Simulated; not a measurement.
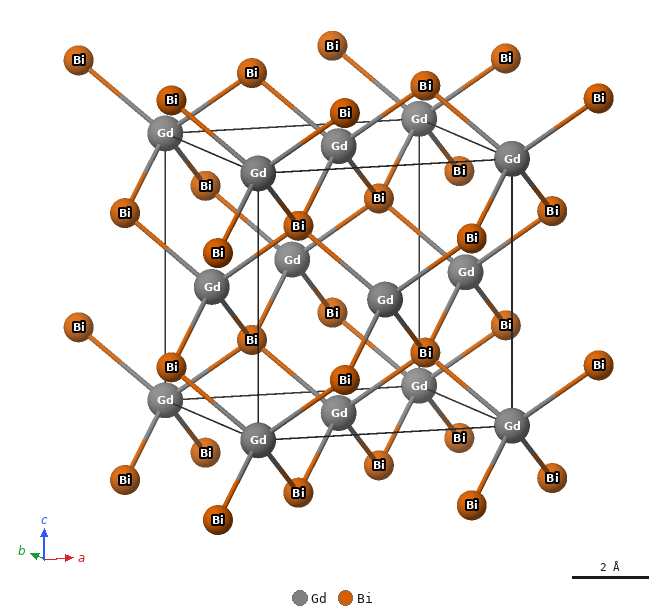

The structure above is drawn in ball-and-stick style and viewed slightly off an axis. The frame is the drawn cell (a repeat of the simulation cell); atoms at its boundary are shown with their periodic copies. Neighbours across the faces are drawn wherever a bond reaches them. Cell: a = 7.15 Å, b = 7.15 Å, c = 7.15 Å, α = 90.00°, β = 90.00°, γ = 90.00°.

Starting structure: a structure type filled with these elements by a generator (whether the compound takes this form wasn't checked). The cell was then strained or its atoms displaced on purpose. It went into a calculation with the program.

What can be read from this drawing?

The material is GdBi. Strictly the space group is Pmm2 (No. 25, within 0.01 Å). It is a distorted form of a face-centred cubic structure, space group F-43m (No. 216) within 0.25 Å: zinc blende (sphalerite type). The cell has 8 atoms, namely 4 Gd, 4 Bi. The Gd atoms are each bonded to four Bi in a tetrahedral arrangement at about 3.1 Å. Each Bi has four Gd in a tetrahedral arrangement at about 3.1 Å. The bonds build a three-dimensional framework.

The calculation used an electronic-structure code, DFT PBE+U, scalar-relativistic, plane waves, PAW, with a cutoff energy of 420 eV, k-points about 0.41 Å⁻¹ apart, Gaussian smearing of 0.05 eV, U_eff = 6.00 eV on Gd f, collinear spins.

Which atoms carry magnetic moments in this run, and how do they order?

The state reached is antiferromagnetic. Sizes: Gd 7.1 μB; net moment 0.0 μB in the run's cell of 4 atoms.

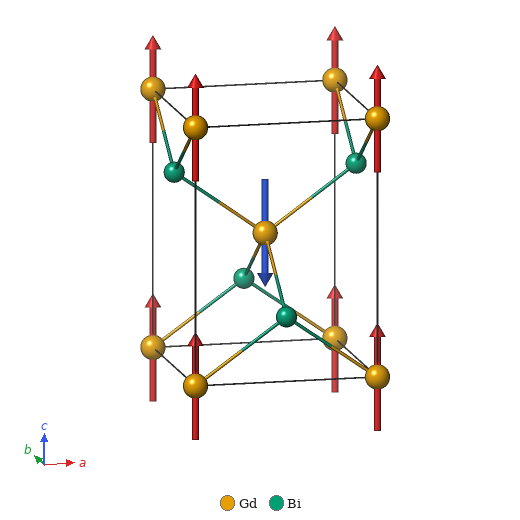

Site moments above 0.25 μB as arrows, small induced ones on non-metal atoms left out (red along the largest or up, blue against, purple across). The run's cell of 4 atoms is drawn in a reduced setting, so axes and origin can differ from the first picture.

What is the electronic character?

A semiconductor at this level, with a gap of 1.19 eV on the k-mesh.

Is the structure relaxed at this level of theory?

No. The largest force is 0.10 eV/Å, on Bi. The pressure is 0.0 GPa, close to zero.

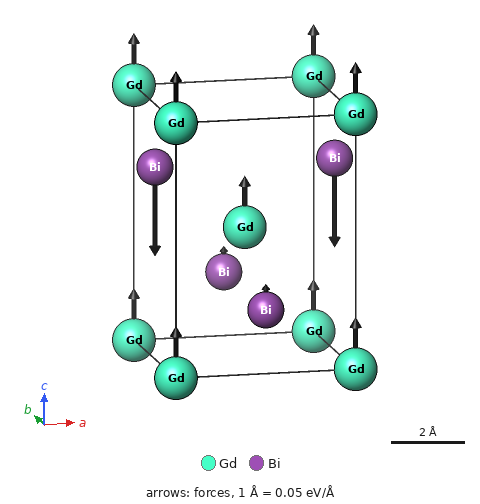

The forces as arrows. The run's cell of 4 atoms is drawn in a reduced setting, so axes and origin can differ from the first picture.

Time and hardware: the PBE+U single point behind this (4 atoms in its input) needed 37 s (wall time) on 2 threads of Intel Xeon Platinum 8488C (Sapphire Rapids), with a peak memory of 1 GiB. The command was `dft run input.yaml --threads 2 --pin off --max-ram 2662MiB --backend cpu --events-out ev --progress --plain --runs-dir out`. The host was shared with other jobs. The program was a development build.
